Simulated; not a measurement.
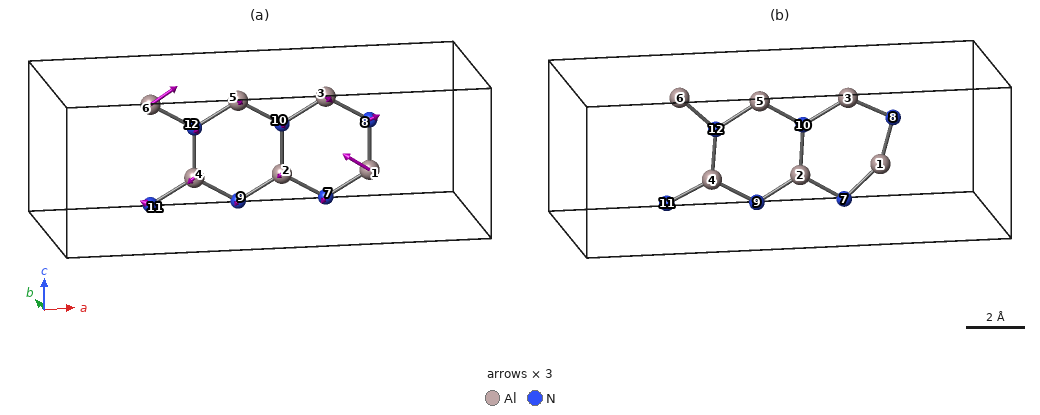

The structure of a wire of composition AlN before (left) and after (right) a relaxation, at one scale. The purple arrows give the displacements (the part carried along by the change of the cell is left out), magnified 3 times.

A ball-and-stick model of the cell of the calculation, with the vacuum cut short, seen slightly off an axis.

Case: armchair ribbon, 6 formula units a period.

Theory: DFT PBEsol, scalar-relativistic, plane waves, PAW. Set-up: plane-wave cutoff 420 eV; k-point mesh 1 × 1 × 6; occupations gaussian; smearing width 0.05 eV; no spin polarisation; cell relaxed at fixed a, b, alpha, beta, gamma; force threshold 0.02 eV/Å; at most 45 steps.

Q: Summarise the run.

A: Over 4 accepted moves (5 points after the start) the energy falls by 1.187 eV per cell of the calculation. Largest force component: 2.2 eV/Å at the start, 0.011 eV/Å at the end. The SCF was repeated once at an unchanged geometry on a basis and grid sized afresh for the cell, which shifted the energy by 2.2 meV per cell of the calculation at most. The largest moves relative to the layer's centre, 0.38 Å, are those of Al1 and Al6. By element the largest moves are Al 0.38 Å, N 0.14 Å. Along the periodic axis the drawn cell goes c 5.393 → 5.426 Å (+0.6 %). Near-neighbour distances that change, for instance: Al1–N8 1.798 → 1.714 Å, Al1–N7 1.798 → 1.757 Å, Al3–N10 1.798 → 1.831 Å, Al2–N7 1.798 → 1.820 Å. Bond angles that change, for instance: N7–Al1–N8 120.0° → 148.0°, Al1–N8–Al3 120.0° → 100.7°, Al1–N7–Al2 120.0° → 106.3°.

Run time: the PBEsol cell relaxation behind this (12 atoms in its input) took 24 s of wall time on 4 threads of Intel Xeon 6975P-C (Granite Rapids). The command was `dft run input.yaml --threads 4 --pin off --max-ram 9216MiB --backend cpu --events-out ev --progress --plain --runs-dir out`. The host was shared with other jobs. The program was a development build.
